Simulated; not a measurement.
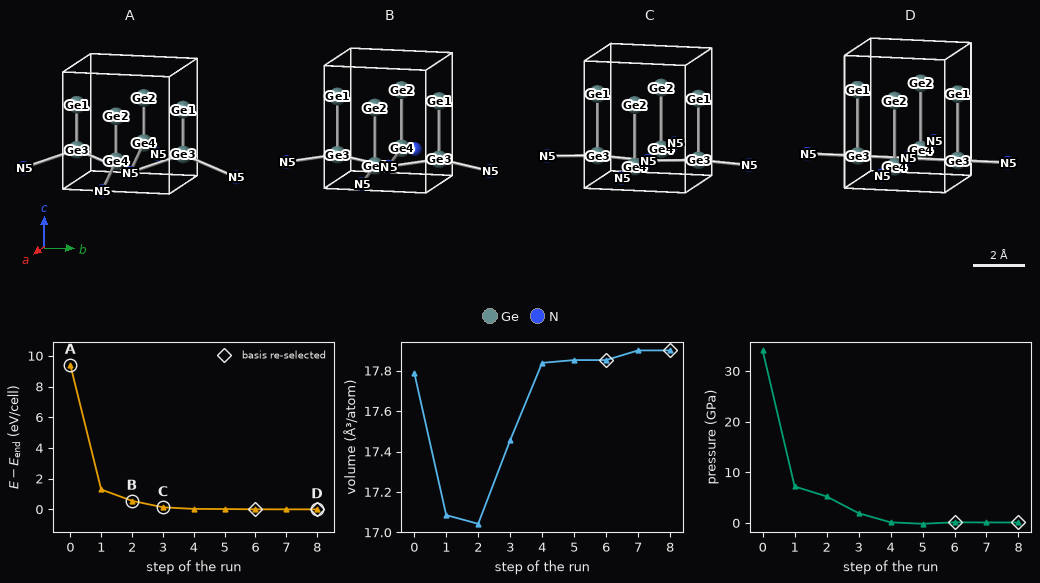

Frames of a relaxation of crystalline Ge4N (a generated structure, set up in P4mm) (coarse preliminary run), marked on the history of the run. The picture is a ball-and-stick view of the cell of the calculation, seen slightly off an axis.

These are results of DFT PBE, scalar-relativistic, plane waves, PAW, not measurements.

Input
```yaml
crystal:
  lattice:
    - [4.34661209, 0.0, 0.0]
    - [0.0, 4.34661209, 0.0]
    - [0.0, 0.0, 4.70819984]
  atoms:
    - { symbol: Ge, position: [0.5, 0.0, 0.64204492] }
    - { symbol: Ge, position: [0.0, 0.5, 0.64204492] }
    - { symbol: Ge, position: [0.5, 0.0, 0.25855132] }
    - { symbol: Ge, position: [0.0, 0.5, 0.25855132] }
    - { symbol: "N", position: [0.5, 0.5, 0.08309769] }
basis:
  ecutwfc: 420
kpoints:
  mp_grid: { grid: [4, 4, 4] }
hamiltonian:
  xc: pbe
scf:
  occupations: { method: gaussian, width: 0.1 }
  lower_state_search: "off"
output:
  forces: true
  stress: true
  eigenvalues: true
relax:
  adjacent_minimum: "off"
  f_tol: 0.04
  max_steps: 70
  cell: { stress_tol: 0.4 }
```

Command:
```bash
dft run input.yaml --threads 1 --pin off --max-ram 2560MiB --backend cpu --events-out ev --progress --plain --runs-dir out
```

### What happens along the run?

The energy falls by 9.416 eV per cell of the calculation in 6 accepted moves (8 points after the start). Largest force component: 19 eV/Å at the start, 0.00098 eV/Å at the end. The pressure goes from 34.09 to 0.11 GPa. At 2 points the geometry stayed and the basis and grid were re-selected for the new cell (energy shift of 18.4 meV per cell of the calculation at most each time). The atom that moves furthest relative to the cell is N5 (0.50 Å along +c). By element the largest moves are N 0.50 Å, Ge 0.44 Å. The drawn cell changes as follows: a = b 4.347 → 4.097 Å (−5.7 %), c 4.708 → 5.331 Å (+13.2 %); the volume changes by +0.6 %. Some distances before and after: Ge1–Ge3 1.806 → 2.665 Å, Ge3–N5 2.325 → 2.049 Å. Bond angles that change, for instance: Ge3–N5–Ge3 138.4° → 180.0°, N5–Ge3–N5 138.4° → 180.0°, Ge1–Ge3–N5 110.8° → 90.0°. The space group (tolerance 0.01 Å) goes from P4mm (No. 99) to P4/mmm (No. 123). Cost: 84 s on 1 thread of Arm Neoverse N1, with other jobs on the host, peak memory 0.33 GiB. Energy changes below include the shifts from bases selected anew. From step 0 to 2: Ge atoms move most (0.28 Å), volume −4.2 %, energy −8.859 eV per cell of the calculation. From step 2 to 3: N5 moves most (0.21 Å), volume +2.4 %, energy −0.422 eV per cell of the calculation. From step 3 to 8: N5 moves most (0.06 Å), volume +2.5 %, energy −0.134 eV per cell of the calculation.

```json
{"step": "0", "E − E(0), meV/atom": "0.00", "largest force component, eV/Å": "19.4101", "pressure, GPa": "34.09", "volume, Å³/atom": "17.790", "note": ""}
{"step": "1", "E − E(0), meV/atom": "-1624.10", "largest force component, eV/Å": "2.9899", "pressure, GPa": "7.23", "volume, Å³/atom": "17.086", "note": ""}
{"step": "2", "E − E(0), meV/atom": "-1771.76", "largest force component, eV/Å": "1.6713", "pressure, GPa": "5.25", "volume, Å³/atom": "17.043", "note": ""}
{"step": "3", "E − E(0), meV/atom": "-1856.23", "largest force component, eV/Å": "0.6483", "pressure, GPa": "1.95", "volume, Å³/atom": "17.456", "note": ""}
{"step": "4", "E − E(0), meV/atom": "-1877.28", "largest force component, eV/Å": "0.0875", "pressure, GPa": "0.15", "volume, Å³/atom": "17.839", "note": ""}
{"step": "5", "E − E(0), meV/atom": "-1878.91", "largest force component, eV/Å": "0.0047", "pressure, GPa": "-0.15", "volume, Å³/atom": "17.853", "note": ""}
{"step": "6", "E − E(0), meV/atom": "-1882.60", "largest force component, eV/Å": "0.0047", "pressure, GPa": "0.15", "volume, Å³/atom": "17.853", "note": "same geometry, new basis"}
{"step": "7", "E − E(0), meV/atom": "-1883.07", "largest force component, eV/Å": "0.0010", "pressure, GPa": "0.11", "volume, Å³/atom": "17.900", "note": ""}
{"step": "8", "E − E(0), meV/atom": "-1883.11", "largest force component, eV/Å": "0.0010", "pressure, GPa": "0.11", "volume, Å³/atom": "17.900", "note": "same geometry, new basis"}
```
